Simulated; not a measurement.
## Electronic structure of B in real space

Input

```
crystal:
  lattice:
    - [3.0112137415, 0.0, 0.0]
    - [-1.5056068707, 2.6077875963, 0.0]
    - [0.0, 0.0, 1.9354742304]
  atoms:
    - { symbol: B, position: [0.6666666667, 0.3333333333, 0.0] }
    - { symbol: B, position: [0.3333333333, 0.6666666667, 0.0] }
basis:
  ecutwfc: 420
kpoints:
  mp_grid: { grid: [24, 24, 28] }
  band_path:
    path:
      - [[0.0, 0.0, 0.0], [0.5, 0.0, 0.0], [0.33333333, 0.33333333, 0.0], [0.0, 0.0, 0.0], [0.0, 0.0, 0.5], [0.5, 0.0, 0.5], [0.33333333, 0.33333333, 0.5], [0.0, 0.0, 0.5]]
      - [[0.5, 0.0, 0.5], [0.5, 0.0, 0.0]]
      - [[0.33333333, 0.33333333, 0.5], [0.33333333, 0.33333333, 0.0]]
    npoints: 14
hamiltonian:
  xc: pbe
scf:
  occupations: { method: gaussian, width: 0.1 }
  n_extra_bands: 6
output:
  forces: true
  stress: true
  eigenvalues: true
  populations: true
  dos: { projected: true, de: 0.02, nscf_kmesh: { grid: [29, 29, 34] } }
  bader: true
  write_density: true
  write_potential: true
  elf: true
  volumetric_format: npy
```

Run with:

```sh
dft run input.yaml --threads 1 --pin off --max-ram 2560MiB --backend cpu --events-out ev --progress --plain --runs-dir out
```

Below, planes, directions and counts refer to the conventional cell (a = 3.01 Å, b = 3.01 Å, c = 1.94 Å, α = 90.00°, β = 90.00°, γ = 120.00°).

Space group P6/mmm; a structure generated by program, which may or may not match a known phase.

Level of theory: DFT PBE, scalar-relativistic, plane waves, PAW.

In a PAW calculation such maps are meaningful between the atoms, not at the nuclei.

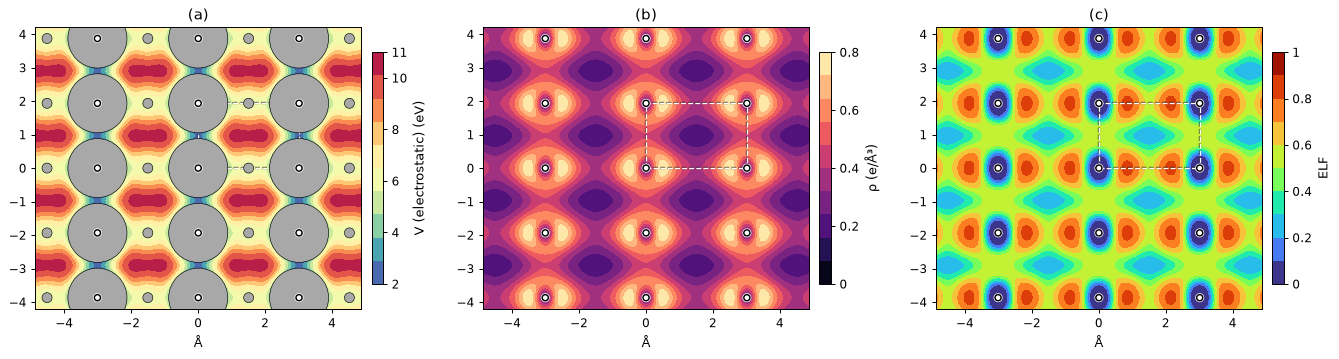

Figure 1. (a) electrostatic potential energy of an electron; (b) valence charge density (pseudo); (c) ELF on the (010) plane of the conventional cell. Circles mark the nuclei in the plane (B). Grey discs cover the atomic cores in the potential map.

### Describe what can be read from this map.

The section cuts through B sites.
Atoms just off the plane (B, 0.9 Å away) can leave unmarked features too.
B–B (1.94 Å): the density is about 0.47 e/Å³ at the midpoint; the ELF reaches about 0.60 near the midpoint.
Between the atoms the lowest density in this plane is 0.19 e/Å³.
Outside the cores the potential energy rises away from the atoms and is highest about 1.3 Å from the nearest atoms; its zero is arbitrary.

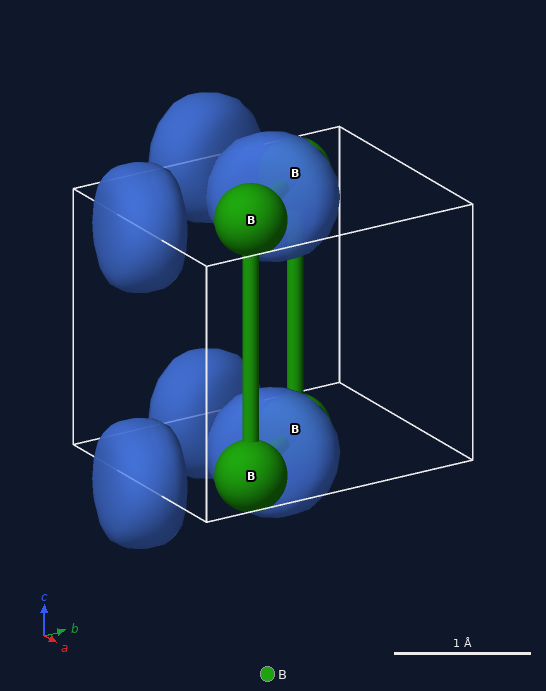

Figure 2. Isosurface of the ELF at 0.8 (blue), seen slightly off an axis. Core shells and regions of very low density are left out. Sticks mark near contacts.

### What do the ELF domains correspond to?

The surface consists of three regions between bonded B–B atoms, counted in one cell of 2 atoms. Any copies at cell faces, edges or corners count once.


B–B (1.74 Å): the ELF peaks at about 0.95 between the atoms.

### Metal or insulator at this level of theory?

It has no gap at the Fermi level at this level of theory.

The PBE single point behind this (2 atoms in its input) took 28 s on one thread of Arm Neoverse V1, with a peak memory of 0.41 GiB. The host was shared with other jobs. The program was a development build.
